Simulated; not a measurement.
Input of the run:

```
crystal:
  lattice:
    - [2.634281757, 0.0, 0.0]
    - [-1.3171408785, 2.1727189736, 0.0]
    - [0.0, 0.0, 28.0]
  atoms:
    - { symbol: B, position: [0.3333333333, 0.6666666667, 0.5] }
    - { symbol: "N", position: [0.6666666667, 0.3333333333, 0.5] }
  periodic: [true, true, false]
basis:
  ecutwfc: 420
kpoints:
  mp_grid: { grid: [12, 12, 1] }
  band_path:
    path:
      - [0, 0, 0]
      - [0.5, 0, 0]
      - [0.333333333333, 0.333333333333, 0]
      - [0, 0, 0]
    npoints: 8
hamiltonian:
  xc: pbe
  dispersion: d3bj
scf:
  occupations: { method: gaussian, width: 0.02 }
output:
  forces: true
  stress: true
  eigenvalues: true
relax:
  adjacent_minimum: "off"
  f_tol: 0.01
  max_steps: 40
```

What will the band structure look like? The path is Γ–M–K–Γ.

The material is gapped. The gap along this path is 4.50 eV and direct: both edges lie at K. The top valence level at K is a single band, not degenerate (spin aside). The direct gaps are 4.50 eV at K, 5.97 eV at Γ and 5.51 eV at M.

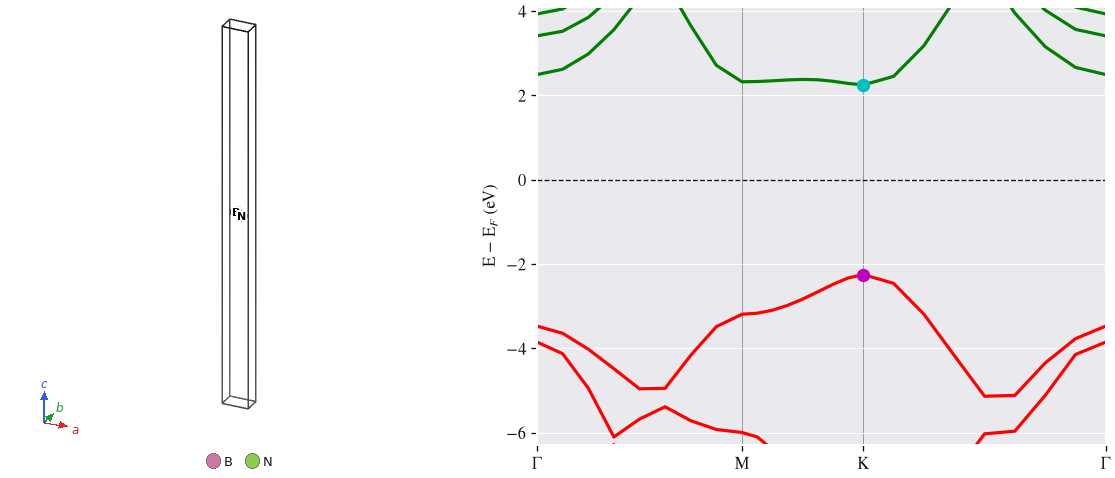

Band structure, beside the structure. Energies are counted from the Fermi level.

(Drawn from a calculation with the program.)

Timing: the PBE+D3(BJ) relaxation behind this (2 atoms in its input) took 14 s of wall time on one thread (processor not recorded). The program was a development build.
